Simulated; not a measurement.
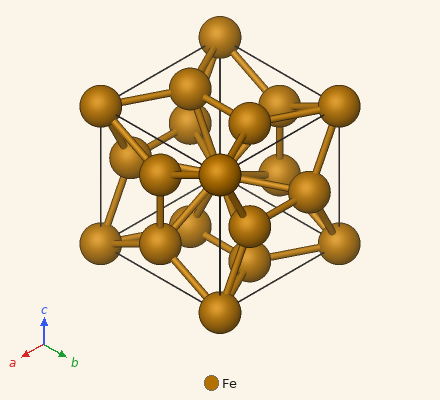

The structure, seen along [111]; the drawing may span several cells.

Structure (in its standard cell), the end point of a relaxation with the program, DFT PBEsol, scalar-relativistic, plane waves, PAW; the starting structure was generated, so it need not be a known form of this composition:

```cif
data_structure
_symmetry_space_group_name_H-M 'P 1'
_symmetry_Int_Tables_number 1
_cell_length_a 4.4396
_cell_length_b 4.4396
_cell_length_c 4.4396
_cell_angle_alpha 90.000
_cell_angle_beta 90.000
_cell_angle_gamma 90.000
_cell_volume 87.50
loop_
_atom_site_label
_atom_site_type_symbol
_atom_site_fract_x
_atom_site_fract_y
_atom_site_fract_z
_atom_site_occupancy
Fe1 Fe 0.50000 0.50000 0.50000 1
Fe2 Fe 0.00000 0.00000 0.00000 1
Fe3 Fe 0.25000 0.00000 0.50000 1
Fe4 Fe 0.50000 0.25000 0.00000 1
Fe5 Fe 0.50000 0.75000 0.00000 1
Fe6 Fe 0.75000 0.00000 0.50000 1
Fe7 Fe 0.00000 0.50000 0.75000 1
Fe8 Fe 0.00000 0.50000 0.25000 1
```

What does the kinematic electron diffraction pattern along [111] look like at 200 kV (B = 1 Å²)?

Answer. The spots form a hexagonal net with both shortest vectors at d = 3.14 Å, 60.0° apart. They are 0 -1 1 (itself too weak to see) and 1 -1 0 (itself too weak to see). The pattern has symmetry 6mm. Reflections such as 0 1 -1, 1 -1 0, 1 0 -1 are allowed by the space group alone, but for these atoms absent or too weak to see.

Strongest reflections with d > 0.96 Å, one of each family (|F|² from tabulated Gaussian fits of the electron scattering factors, times a small damping for the curvature of the Ewald sphere):

| hkl | d (Å) | I (strongest = 100) |
| --- | --- | --- |
| 2 -1 -1 | 1.812 | 100 |
| 3 -1 -2 | 1.187 | 34 |

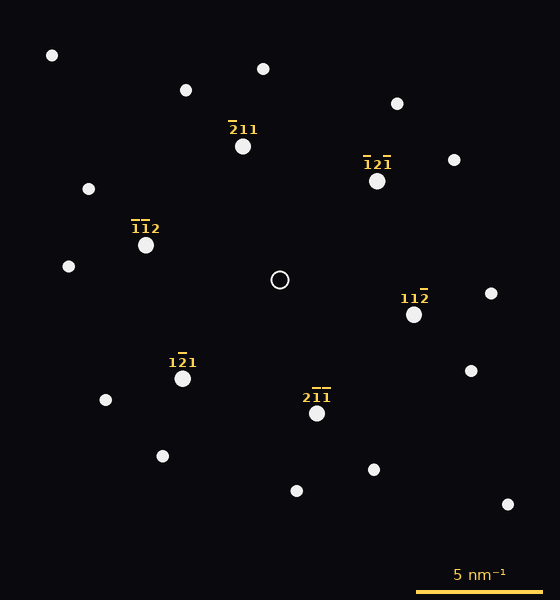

Calculated pattern, seen from the source side with [111] pointing towards the source.

The PBEsol cell relaxation behind this (8 atoms in its input) took 71 s of wall time on one thread (processor not recorded). The program was a development build.
